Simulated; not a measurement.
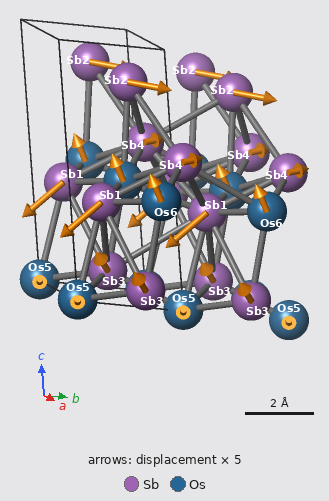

This is a relaxation of solid Sb$_{2}$Os (a generated structure, set up in P1) (coarse preliminary run). The starting structure is drawn; orange arrows show the displacements (the part carried along by the change of the cell is left out), magnified 5 times.

A ball-and-stick model of the cell of the calculation, repeated 2 × 2 × 1 with one cell outlined, seen slightly off an axis.

Computed with DFT PBE, scalar-relativistic, plane waves, PAW.

The input:
```yaml
crystal:
  lattice:
    - [-2.2617122496, -1.2981342111, -3.7086179453]
    - [0.0416851526, -2.614216374, 3.6893752224]
    - [-4.5205163927, 5.2810066022, 3.6754524176]
  atoms:
    - { symbol: Sb, position: [0.3151543393, 0.1856227293, 0.4088839748] }
    - { symbol: Sb, position: [0.1923294183, 0.5636991512, 0.8744820841] }
    - { symbol: Sb, position: [0.7324291851, 0.4002480796, 0.1107227646] }
    - { symbol: Sb, position: [0.7402764148, 0.8377602916, 0.6199337083] }
    - { symbol: Os, position: [1.0232813573, -0.0068110188, 0.0067442453] }
    - { symbol: Os, position: [-0.0034707147, 0.5194807671, 0.4792332229] }
basis:
  ecutwfc: 420
kpoints:
  mp_grid: { grid: [6, 6, 6] }
hamiltonian:
  xc: pbe
scf:
  occupations: { method: gaussian, width: 0.2 }
  lower_state_search: "off"
output:
  forces: true
  stress: true
  eigenvalues: true
relax:
  adjacent_minimum: "off"
  f_tol: 0.025
  max_steps: 60
  cell: { stress_tol: 0.25 }
```

Run as
```bash
dft run input.yaml --threads 1 --pin off --max-ram 2560MiB --backend cpu --events-out ev --progress --plain --runs-dir out
```

Q: Which element moves most?

A: Antimony: up to 0.33 Å, against 0.19 Å for osmium.

Q: Describe the change and its energy.

A: Sb1 moves most relative to the cell: 0.33 Å along [−2 −2 −1]. By element the largest moves are Sb 0.33 Å, Os 0.19 Å. The volume changes by +2.3 %, with a 4.534 → 4.559 Å (+0.6 %), b 4.522 → 4.551 Å (+0.6 %), c 7.863 → 7.903 Å (+0.5 %), α 90.7° → 89.8°, γ 120.4° → 120.1°. Among the contacts that change: Sb1–Sb4 2.729 → 3.219 Å, Sb1–Sb3 3.536 → 3.216 Å, Sb2–Os5 3.054 → 2.789 Å, Sb1–Os6 2.530 → 2.789 Å. Within 0.06 Å the space group is P1 at the start and Fm-3m at the end; at a tighter tolerance small leftover displacements or strains of the cell lower it. Over 3 accepted moves (4 points after the start) the energy falls by 1.487 eV per cell of the calculation. Largest force component: 3.8 eV/Å at the start, 0.0017 eV/Å at the end. The pressure goes from 8.92 to 0.00 GPa. At 1 point the geometry stayed and the basis and grid were re-selected for the new cell (energy shift of 1.1 meV per cell of the calculation at most each time). Cost: 110 s on 1 thread of AMD EPYC 9R45 96-Core Processor (Zen 5), with other jobs on the host, peak memory 0.87 GiB.
